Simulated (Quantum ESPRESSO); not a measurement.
# black phosphorene, layer by layer, part 2 of 7

What does each added layer of black phosphorene bring in screening, and what does it do to the gap?

Quantum ESPRESSO 7.5; plane-wave DFT, PBE, GBRV ultrasoft pseudopotentials.

So far. Step 2 (Relaxing cell and ions, 1 layer):  The last row is no step: it is a fresh SCF in the final cell with a new plane-wave basis, +0 meV from the row before.

### Step 3. Ground state, 1 layer: no field

The zero-field run is the reference. tefield and dipfield are on already, so that all runs share k-points and boundary.

Level of this step: plane-wave DFT, PBE, GBRV ultrasoft pseudopotentials (Quantum ESPRESSO 7.5).

Contents of n1.f0.in:

```
&control
  prefix = 'n1.f0'
  outdir = './out'
  pseudo_dir = './pseudo'
  calculation = 'scf'
  tprnfor = .true.
  tefield = .true.
  dipfield = .true.
/
&system
  ibrav = 0
  nat = 4
  ntyp = 1
  ecutwfc = 40
  ecutrho = 200
  occupations = 'smearing'
  smearing = 'fd'
  degauss = 0.004
  edir = 3
  emaxpos = 0.97
  eopreg = 0.04
  eamp = 0.0
  nbnd = 14
/
&electrons
  conv_thr = 1e-09
  mixing_beta = 0.4
  electron_maxstep = 120
  mixing_mode = 'plain'
/
ATOMIC_SPECIES
  P   30.9738  p_pbe_v1.5.uspp.F.UPF
CELL_PARAMETERS angstrom
  4.44240711200000 0.00000000000000 0.00000000000000
  0.00000000000000 3.29673915700000 0.00000000000000
  0.00000000000000 0.00000000000000 19.24000000000000
ATOMIC_POSITIONS crystal
  P   0.082694787200 0.000000000000 0.444886186200
  P   0.417447114900 0.500000000000 0.444885661300
  P   0.917305212800 0.000000000000 0.555113813800
  P   0.582552885100 0.500000000000 0.555114338700
K_POINTS automatic
  6 8 1 0 0 0
```

Started as:

```
OMP_NUM_THREADS=1 mpirun -n 4 pw.x -nk 2 -in n1.f0.in > n1.f0.out
```

The log of the run:

```text
[banner, memory and clock lines left out]
Program PWSCF v.7.5 starts
[citation notice left out]

[...]
bravais-lattice index     =            0
     lattice parameter (alat)  =       8.3949  a.u.
     unit-cell volume          =    1901.5363 (a.u.)^3
     number of atoms/cell      =            4
     number of atomic types    =            1
     number of electrons       =        20.00
     number of Kohn-Sham states=           14
     kinetic-energy cutoff     =      40.0000  Ry
     charge density cutoff     =     200.0000  Ry
     scf convergence threshold =      1.0E-09
     mixing beta               =       0.4000
     number of iterations used =            8  plain     mixing
     Exchange-correlation=  SLA  PW   PBX  PBC
                           (   1   4   3   4   0   0   0)

[...]
PseudoPot. # 1 for P  read from file:
     ./pseudo/p_pbe_v1.5.uspp.F.UPF
     Pseudo is Ultrasoft + core correction, Zval =  5.0
     Generated by new atomic code, or converted to UPF format
     Using radial grid of  903 points,  6 beta functions with:
                l(1) =   0
                l(2) =   0
                l(3) =   1
                l(4) =   1
                l(5) =   2
                l(6) =   2
     Q(r) pseudized with  8 coefficients,  rinner =    1.300   1.300   1.300
                                                       1.300   1.300

     atomic species   valence    mass     pseudopotential
     P                 5.00    30.97380     P ( 1.00)

     No symmetry found

[...]
number of k points=    26  Fermi-Dirac smearing, width (Ry)=  0.0040
[...]
Dense  grid:    90723 G-vectors     FFT dimensions: (  40,  30, 180)

     Smooth grid:    64923 G-vectors     FFT dimensions: (  36,  25, 150)

     Initial potential from superposition of free atoms

     starting charge      19.9994, renormalised to      20.0000

     negative rho (up, down):  1.219E-04 0.000E+00

     Adding external electric field

     Computed dipole along edir(3) :
        Dipole               -0.0000 Ry au,         -0.0000 Debye
        Dipole field         -0.0000 Ry au,

        Potential amp.        0.0000 Ry
        Total length         34.9040 bohr

     Starting wfcs are   16 randomized atomic wfcs

     per-process dynamical memory:    41.2 Mb

     Self-consistent Calculation

     iteration #  1     ecut=    40.00 Ry     beta= 0.40
     Davidson diagonalization with overlap
     ethr =  1.00E-02,  avg # of iterations =  3.0

     Threshold (ethr) on eigenvalues was too large:
     Diagonalizing with lowered threshold

     Davidson diagonalization with overlap
     ethr =  3.10E-04,  avg # of iterations =  2.8

     negative rho (up, down):  1.940E-04 0.000E+00

     Adding external electric field

     Computed dipole along edir(3) :
        Dipole               -0.0001 Ry au,         -0.0001 Debye
        Dipole field         -0.0000 Ry au,

        Potential amp.        0.0000 Ry
        Total length         34.9040 bohr

     total energy              =     -62.06457817 Ry
     estimated scf accuracy    <       0.06402114 Ry

     iteration #  2     ecut=    40.00 Ry     beta= 0.40
[...]
negative rho (up, down):  2.724E-04 0.000E+00

[...]
Dipole                0.0001 Ry au,          0.0004 Debye
[...]
total energy              =     -62.06189378 Ry
     estimated scf accuracy    <       0.01916080 Ry

     iteration #  3     ecut=    40.00 Ry     beta= 0.40
[...]
negative rho (up, down):  2.894E-04 0.000E+00

[...]
Dipole               -0.0007 Ry au,         -0.0017 Debye
[...]
total energy              =     -62.06313520 Ry
     estimated scf accuracy    <       0.00049768 Ry

     iteration #  4     ecut=    40.00 Ry     beta= 0.40
[...]
negative rho (up, down):  3.002E-04 0.000E+00

[...]
Dipole                0.0011 Ry au,          0.0027 Debye
[...]
total energy              =     -62.06346067 Ry
     estimated scf accuracy    <       0.00009289 Ry

     iteration #  5     ecut=    40.00 Ry     beta= 0.40
[...]
negative rho (up, down):  3.068E-04 0.000E+00

[...]
Dipole               -0.0036 Ry au,         -0.0091 Debye
[...]
total energy              =     -62.06351964 Ry
     estimated scf accuracy    <       0.00001569 Ry

     iteration #  6     ecut=    40.00 Ry     beta= 0.40
[...]
negative rho (up, down):  3.120E-04 0.000E+00

[...]
Dipole                0.0002 Ry au,          0.0005 Debye
[...]
total energy              =     -62.06352703 Ry
     estimated scf accuracy    <       0.00002956 Ry

     iteration #  7     ecut=    40.00 Ry     beta= 0.40
[...]
negative rho (up, down):  3.149E-04 0.000E+00

[...]
Dipole                0.0003 Ry au,          0.0009 Debye
[...]
total energy              =     -62.06352921 Ry
     estimated scf accuracy    <       0.00000207 Ry

     iteration #  8     ecut=    40.00 Ry     beta= 0.40
[...]
negative rho (up, down):  3.167E-04 0.000E+00

[...]
Dipole                0.0000 Ry au,          0.0001 Debye
[...]
total energy              =     -62.06353061 Ry
     estimated scf accuracy    <       0.00000088 Ry

     iteration #  9     ecut=    40.00 Ry     beta= 0.40
[...]
negative rho (up, down):  3.179E-04 0.000E+00

[...]
Dipole               -0.0001 Ry au,         -0.0002 Debye
[...]
total energy              =     -62.06353069 Ry
     estimated scf accuracy    <       0.00000008 Ry

     iteration # 10     ecut=    40.00 Ry     beta= 0.40
[...]
negative rho (up, down):  3.187E-04 0.000E+00

[...]
Dipole               -0.0000 Ry au,         -0.0000 Debye
[...]
total energy              =     -62.06353077 Ry
     estimated scf accuracy    <       0.00000001 Ry

     iteration # 11     ecut=    40.00 Ry     beta= 0.40
[...]
negative rho (up, down):  3.199E-04 0.000E+00

[...]
Dipole                0.0001 Ry au,          0.0002 Debye
[...]
End of self-consistent calculation

          k = 0.0000 0.0000 0.0000 (  8157 PWs)   bands (ev):

   -16.8558 -14.2326 -10.7311  -7.4720  -6.3781  -6.2221  -5.1586  -3.5442
    -3.4597  -1.6819  -0.9330  -0.1298   1.0221   1.7560

          k = 0.0000 0.1684 0.0000 (  8141 PWs)   bands (ev):

   -16.6690 -14.0380 -10.8509  -7.3270  -6.4734  -6.2116  -6.0232  -4.2791
    -3.4572  -1.7398  -0.7537   0.8292   1.2822   2.2363

[...]
the Fermi energy is    -1.2950 ev

!    total energy              =     -62.06353078 Ry
     estimated scf accuracy    <          5.8E-10 Ry
     smearing contrib. (-TS)   =      -0.00000382 Ry
     internal energy E=F+TS    =     -62.06352696 Ry

     The total energy is F=E-TS. E is the sum of the following terms:
     one-electron contribution =    -346.78456374 Ry
     hartree contribution      =     176.80624358 Ry
     xc contribution           =     -23.62181916 Ry
     ewald contribution        =     131.53661236 Ry
     electric field correction =       0.00000000 Ry

     convergence has been achieved in  11 iterations

     negative rho (up, down):  3.199E-04 0.000E+00

     Forces acting on atoms (cartesian axes, Ry/au):

     atom    1 type  1   force =     0.00020548    0.00000004   -0.00293421
     atom    2 type  1   force =    -0.00034421   -0.00000002   -0.00291669
     atom    3 type  1   force =    -0.00020585   -0.00000013    0.00293420
     atom    4 type  1   force =     0.00034458    0.00000010    0.00291669

     Total force =     0.005878     Total SCF correction =     0.000059

[...]
```

The job ended after 23 s (4 MPI ranks of Arm Neoverse V1, shared host; peak memory 0.34 GiB; 90 s of CPU time).

Numbers from this step:

| Quantity | Value |
| --- | --- |
| free energy | -844.4174 eV |
| dipole along the normal | 4.16e-5 e·Å |
| valence top, on the run's zero | -1.682 eV |
| conduction bottom, on the run's zero | -0.9330 eV |
| gap by band count | 0.7489 eV |

The run needed 11 iterations to bring the estimated error under 1e-09 Ry; the largest force on any atom, held or free, is 0.08 eV/Å.

### Step 4. Electrostatic potential, 1 layer

The vacuum level is read from the electrostatic potential (plot_num = 11), averaged over planes.

Contents of n1.f0.pot.in:

```
&inputpp
  prefix = 'n1.f0'
  outdir = './out'
  filplot = 'n1.f0.pot.dat'
  plot_num = 11
/
```

Started as:

```
OMP_NUM_THREADS=1 mpirun -n 4 pp.x -in n1.f0.pot.in > n1.f0.pot.out
```

The log of the run:

```text
[banner, memory and clock lines left out]
Program POST-PROC v.7.5 starts

          URL

     ./out/n1.f0.save/

     IMPORTANT: XC functional enforced from input :
     Exchange-correlation= PBE
                           (   1   4   3   4   0   0   0)
     Any further DFT definition will be discarded
     Please, verify this is what you really want

     negative rho (up, down):  3.199E-04 0.000E+00

     Adding external electric field

     Computed dipole along edir(3) :
        Dipole                0.0001 Ry au,          0.0002 Debye
        Dipole field          0.0000 Ry au,

        Potential amp.       -0.0000 Ry
        Total length         34.9040 bohr

     Calling punch_plot, plot_num =  11

     Adding external electric field

     Computed dipole along edir(3) :
        Dipole                0.0001 Ry au,          0.0002 Debye
        Dipole field          0.0000 Ry au,

        Potential amp.       -0.0000 Ry
        Total length         34.9040 bohr

     Writing data to file  n1.f0.pot.dat
     Message from routine chdens:
     namelist plot not found or invalid, exiting
```

The job ended after 0.95 s (4 MPI ranks; peak memory 0.1 GiB).

Numbers from this step:

* slope of the potential above: 2.29e-5 eV/Å
* upper vacuum line continued to the top atoms, over the valence top: 4.922 eV
* slope of the potential below: -1.87e-5 eV/Å
* lower vacuum line continued to the bottom atoms, over the valence top: 4.923 eV
* vacuum level at the upper face over the valence top of the mesh: 4.922 eV
* vacuum level at the lower face over the valence top of the mesh: 4.923 eV

Electrostatic potential energy of an electron, with the sawtooth; zero at the highest filled level of the SCF mesh. The potential energy, planar mean by z:

| z (Å) | potential energy, planar mean (eV) |
| --- | --- |
| 0 | 4.92 |
| 1 | 4.92 |
| 2 | 4.92 |
| 3 | 4.92 |
| 4 | 4.92 |
| 5 | 4.92 |
| 6 | 4.90 |
| 7 | 4.35 |
| 8 | -5.65 |
| 9 | -9.86 |
| 10 | -3.90 |
| 11 | -12.4 |
| 12 | 3.75 |
| 13 | 4.86 |
| 14 | 4.92 |
| 15 | 4.92 |
| 16 | 4.92 |
| 17 | 4.92 |
| 18 | 4.92 |
| 19 | 4.92 |

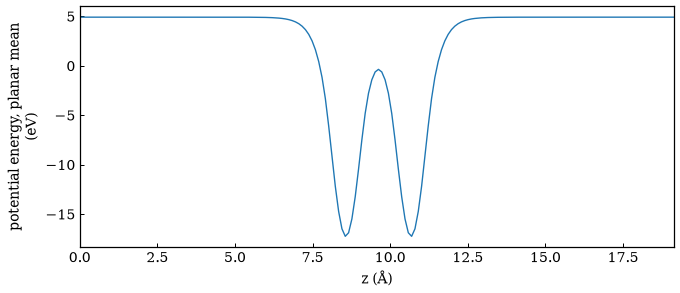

Potential energy, planar mean, plotted against z.

### Step 5. SCF with pw.x, 1 layer: field 0.1 V/Å

eamp is the field in Hartree atomic units (1 a.u. = 51.42 V/Å). With dipfield on, it is the field in the vacuum beside an isolated sheet. The run starts from the density of the one before.

n1.f1.in is the input of step 3 with these lines changed:

```diff
@@ -1,3 +1,3 @@
 &control
-  prefix = 'n1.f0'
+  prefix = 'n1.f1'
   outdir = './out'
@@ -21,3 +21,3 @@
   eopreg = 0.04
-  eamp = 0.0
+  eamp = 0.00194469
   nbnd = 14
@@ -29,2 +29,3 @@
   mixing_mode = 'plain'
+  startingpot = 'file'
 /
```

Started as:

```
cp -r out/n1.f0.save out/n1.f1.save
OMP_NUM_THREADS=1 mpirun -n 4 pw.x -nk 2 -in n1.f1.in > n1.f1.out
```

The log of the run:

```text
[banner, memory and clock lines left out]
Program PWSCF v.7.5 starts
[...]
number of electrons       =        20.00
     number of Kohn-Sham states=           14
     kinetic-energy cutoff     =      40.0000  Ry
     charge density cutoff     =     200.0000  Ry
[...]
number of k points=    26  Fermi-Dirac smearing, width (Ry)=  0.0040
[...]
Dense  grid:    90723 G-vectors     FFT dimensions: (  40,  30, 180)
[...]
The initial density is read from file :
[...]
negative rho (up, down):  3.199E-04 0.000E+00
[...]
Starting wfcs are   16 randomized atomic wfcs
[...]
negative rho (up, down):  3.195E-04 0.000E+00
[...]
estimated scf accuracy    <       0.00726384 Ry
[...]
negative rho (up, down):  3.196E-04 0.000E+00
[...]
estimated scf accuracy    <       0.03691186 Ry
[...]
negative rho (up, down):  3.199E-04 0.000E+00
[...]
estimated scf accuracy    <       0.00016942 Ry
[...]
negative rho (up, down):  3.198E-04 0.000E+00
[...]
estimated scf accuracy    <       0.00013037 Ry
[...]
negative rho (up, down):  3.198E-04 0.000E+00
[...]
estimated scf accuracy    <       0.00000119 Ry
[...]
negative rho (up, down):  3.197E-04 0.000E+00
[...]
estimated scf accuracy    <       0.00000014 Ry
[...]
negative rho (up, down):  3.197E-04 0.000E+00
[...]
estimated scf accuracy    <       0.00000002 Ry
[...]
negative rho (up, down):  3.196E-04 0.000E+00
[...]
Computed dipole along edir(3) :
        Dipole                0.0701 Ry au,          0.1783 Debye
        Dipole field          0.0005 Ry au,
        E field amplitude [Ha a.u.]:  1.9447E-03
        Potential amp.        0.1034 Ry
        Total length         34.9040 bohr
[...]
the Fermi energy is    -1.2810 ev
!    total energy              =     -62.06366707 Ry
     estimated scf accuracy    <          7.7E-10 Ry
     smearing contrib. (-TS)   =      -0.00000384 Ry
     internal energy E=F+TS    =     -62.06366323 Ry
[...]
one-electron contribution =    -346.78391200 Ry
     hartree contribution      =     176.80566528 Ry
     xc contribution           =     -23.62178857 Ry
     ewald contribution        =     131.53661236 Ry
     electric field correction =      -0.00024030 Ry
     convergence has been achieved in   8 iterations
     negative rho (up, down):  3.196E-04 0.000E+00
[...]
Total force =     0.005892     Total SCF correction =     0.000037
[...]
```

The job ended after 20 s (4 MPI ranks; peak memory 0.42 GiB).

Read from the output:

* free energy: -844.4192 eV
* Fermi energy: -1.281 eV
* dipole along the normal: 0.03712 e·Å
* valence top, on the run's zero: -1.668 eV
* conduction bottom, on the run's zero: -0.9192 eV
* gap by band count: 0.7485 eV

(Continued in part 3 of 7.)

[Logs are printed without paths, hosts, clocks, repeated set-up lines and the standing remarks that a program may print on its own settings, such as how far it seeks lower states.]

[Hosts, paths, dates, database ids (printed as entryN), source tags and the programs' standing remarks are cut or masked in the printed files.]

[Maps of the electrostatic potential energy from the unnamed code leave out the sawtooth potential of an applied field or a dipole correction, so their vacuum need not be flat; planar profiles and work functions include it.]
